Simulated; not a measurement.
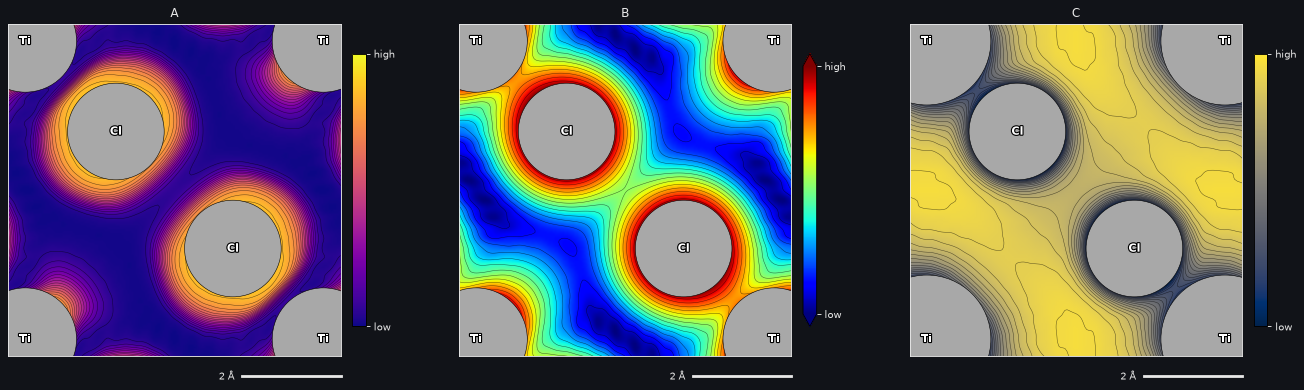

TiCl₂: 3 fields on the (001) plane of the conventional cell, with unlabelled colour scales. Grey discs cover the atomic cores.

Space group P4₂/mnm; started from the rutile prototype, which need not be the ambient phase; computed without spin polarisation; Hubbard U of 4 eV on Ti d only.

Theory: DFT r2SCAN+U, scalar-relativistic, plane waves, PAW.

```
Ti Cl
1.0
     6.05277    0.00000    0.00000
     0.00000    6.05277    0.00000
     0.00000    0.00000    4.00518
Ti Cl
2 4
Cartesian
  0.0000 0.0000 0.0000
  3.0264 3.0264 2.0026
  1.8386 1.8386 0.0000
  4.2142 4.2142 0.0000
  4.8650 1.1878 2.0026
  1.1878 4.8650 2.0026
```

Q: Which field does each panel show? The fields are: electron localisation function, electrostatic potential energy of an electron and valence pseudo-density.

A: Panel A: electron localisation function. Panel B: valence pseudo-density. Panel C: electrostatic potential energy of an electron (low next to the atoms, rising into the space between them). From the grid: Ti–Cl (2.60 Å): the density is about 0.3 e/Å³ at the midpoint, with its minimum of 0.24 e/Å³ about 1.1 Å from Ti; the ELF peaks at about 0.90 in the valence shell of Cl, 0.8 Å from its nucleus, and is about 0.50 at the midpoint.

Timing: the r2SCAN+U single point behind this (6 atoms in its input) took 39 s on one thread of Intel Xeon at 2.7 GHz, with a peak memory of 0.82 GiB. The command was `dft run input.yaml --threads 1 --pin off --max-ram 2560MiB --backend cpu --events-out ev --progress --plain --runs-dir out`. The host was shared, and the program was a development build.
